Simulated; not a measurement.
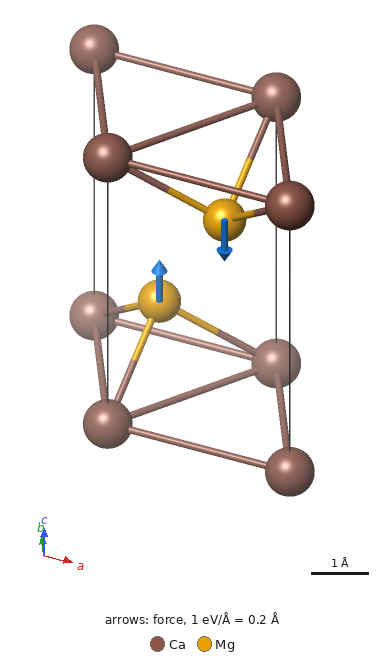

Starting geometry of a crystal of CaMg$_{2}$ (a generated structure, set up in P-3m1) with the computed forces as blue arrows. The picture is a ball-and-stick view of the cell of the calculation, reduced to other axes, seen from a free direction. Lengths and directions refer to the drawn axes.

All numbers below come from DFT, PAW plane waves, r2SCAN.

The input:
```yaml
crystal:
  lattice:
    - [1.802695, 3.122356, 0.0]
    - [-1.802695, 3.122356, 0.0]
    - [0.0, 0.0, 5.601231]
  atoms:
    - { symbol: Ca, position: [0.0, 0.0, 0.0] }
    - { symbol: Mg, position: [0.33333, 0.33334, 0.25] }
    - { symbol: Mg, position: [0.66667, 0.66666, 0.75] }
  symmetry: { tolerance: 0.0003 }
kpoints:
  mp_grid: { grid: [6, 6, 3], shift: [0, 0, 0] }
magnetization:
  spin_polarized: false
scf:
  occupations: { method: cold, width: 0.05 }
hamiltonian:
  pseudopotentials: { kind: paw }
  xc: r2scan
basis:
  ecutwfc: 500
output:
  forces: true
  stress: true
  eigenvalues: true
relax:
  max_steps: 40
  cell: {}
  f_tol: 0.05
  max_displacement: 0.3
```

Launched with:
```bash
dft run input.yaml --threads 1 --pin off --max-ram 2560MiB --backend cpu --events-out ev --progress --plain --runs-dir out
```

> Is this structure relaxed? If not, where do the atoms go?

It isn't relaxed: the largest force vector, on Mg atoms, is 4.37 eV/Å. The atoms end up moving mostly along the starting forces (cosine between the two patterns 1.00). The largest moves relative to the cell, 0.81 Å, are those of Mg2 and Mg3. Mg3 goes along −c. Ca stays in place. The volume changes by +40.0 %, with a = b 3.605 → 3.601 Å (−0.1 %), c 5.601 → 7.860 Å (+40.3 %). Among the contacts that change: Ca1–Mg2 2.509 → 3.463 Å, Mg2–Mg3 3.489 → 3.115 Å, Ca1–Ca1 3.605 → 3.601 Å. Bond angles that change, for instance: Ca1–Mg2–Ca1 91.9° → 62.6°. The space group stays P-3m1 (No. 164). Over 16 accepted moves (18 points after the start) the energy falls by 1736 meV per atom. The largest force component goes from 4.4 to 0.0016 eV/Å. Pressure: 28.01 GPa at the start and 0.00 GPa at the end. The SCF was repeated twice at an unchanged geometry on a basis and grid sized afresh for the cell, which shifted the energy by 10.3 meV per atom at most. Cost: 84 s on 1 thread of Arm Neoverse V1, on a shared host, peak memory 0.51 GiB.

Limits of the set-up: the k-point mesh is coarse for a cell with partly filled bands.
